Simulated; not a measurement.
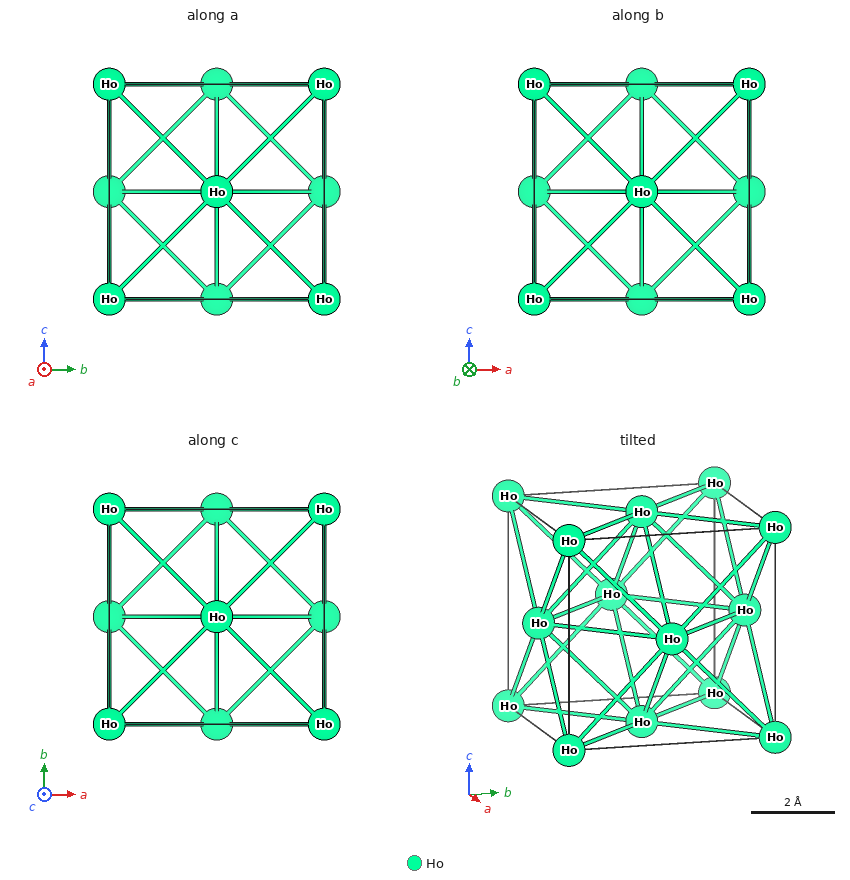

Shown here is a ball-and-stick view of the crystal, taken along the a axis, along the b axis, along the c axis and slightly off an axis. The conventional unit cell is drawn as a box.

Lattice parameters: a = 5.1844 Å, b = 5.1844 Å, c = 5.1844 Å, α = 90.000°, β = 90.000°, γ = 90.000°.

### Record the structure as a CIF in P1 with every atom of the cell.

```cif
data_structure
_symmetry_space_group_name_H-M 'P 1'
_symmetry_Int_Tables_number 1
_cell_length_a 5.1844
_cell_length_b 5.1844
_cell_length_c 5.1844
_cell_angle_alpha 90.000
_cell_angle_beta 90.000
_cell_angle_gamma 90.000
_cell_volume 139.34
loop_
_atom_site_label
_atom_site_type_symbol
_atom_site_fract_x
_atom_site_fract_y
_atom_site_fract_z
_atom_site_occupancy
Ho1 Ho 0.0000 0.0000 0.0000 1
Ho2 Ho 0.0000 0.5000 0.5000 1
Ho3 Ho 0.5000 0.0000 0.5000 1
Ho4 Ho 0.5000 0.5000 0.0000 1
```

Origin of the cell: a structure type filled with this element by a generator (whether the element takes this form wasn't checked). Earlier steps of the study may have refined or changed the cell and positions. It was the input of a calculation with the program.

Timing: the PBE single point behind this took 9.9 s (wall time) on 2 threads (processor not recorded). The program was a development build.
